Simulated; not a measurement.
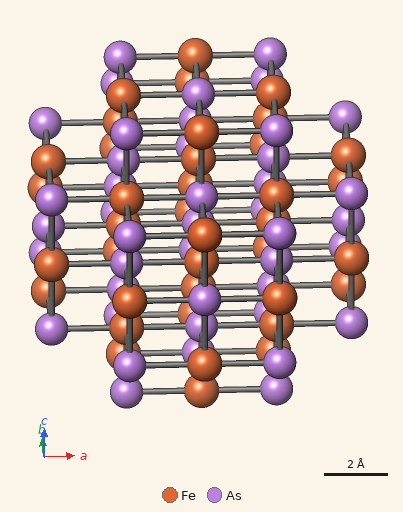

Starting structure of a crystal of FeAs (a generated structure, set up in Fm-3m). A ball-and-stick model of the conventional cell (4 times the calculation's cell), seen from a free direction. Lengths and directions refer to the drawn axes.

Case: cell and atoms relaxed from a first guess.

These are results of an electronic-structure code, DFT, PBE, PAW with the program's default frozen-core files, scalar-relativistic, not measurements.

Input file:
```yaml
crystal:
  lattice:
    - [0.0, 2.3895364354, 2.3895364354]
    - [2.3895364354, 0.0, 2.3895364354]
    - [2.3895364354, 2.3895364354, 0.0]
  atoms:
    - { symbol: Fe, position: [0.0, 0.0, 0.0], spin: 3.0 }
    - { symbol: As, position: [0.5, 0.5, 0.5] }
magnetization:
  spin_polarized: true
kpoints:
  mp_grid: { grid: [15, 15, 15] }
scf:
  occupations: { method: fermi_dirac, width: 0.05 }
hamiltonian:
  xc: pbe
  pseudopotentials: { kind: paw }
output:
  forces: true
  stress: true
relax:
  f_tol: 0.005
  max_steps: 80
  cell: {}
```

Predict the outcome.

The atoms keep their places relative to the cell (all moves are under 0.005 Å). The volume changes by +13.3 %, with a = b = c 4.779 → 4.983 Å (+4.3 %). Among the contacts that change: Fe1–As2 2.390 → 2.491 Å. The space group stays Fm-3m (No. 225). The energy falls by 72.3 meV per atom in 4 accepted moves (6 points after the start). All forces vanish by symmetry, so only the cell relaxes. Pressure: 13.58 GPa at the start and 0.01 GPa at the end. At 2 points the geometry stayed and the basis and grid were re-selected for the new cell (energy shift of 1.1 meV per atom at most each time).

The structure at the end:

```
CELL_PARAMETERS angstrom
0.00000 2.49140 2.49140
2.49140 0.00000 2.49140
2.49140 2.49140 0.00000
ATOMIC_POSITIONS crystal
Fe 0.00000 0.00000 0.00000
As 0.50000 0.50000 0.50000
```

The end point in the same view:

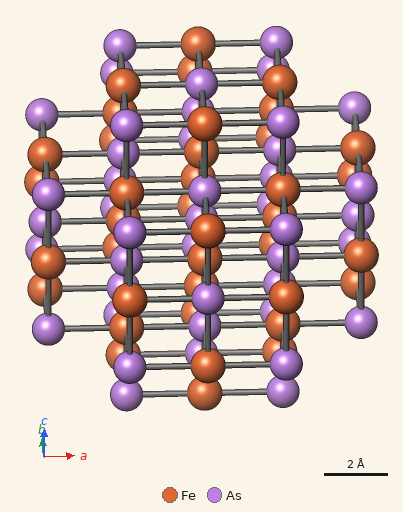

The run behind this (2 atoms in its input) took 79 s of wall time on one thread (processor not recorded). The program was a development build.
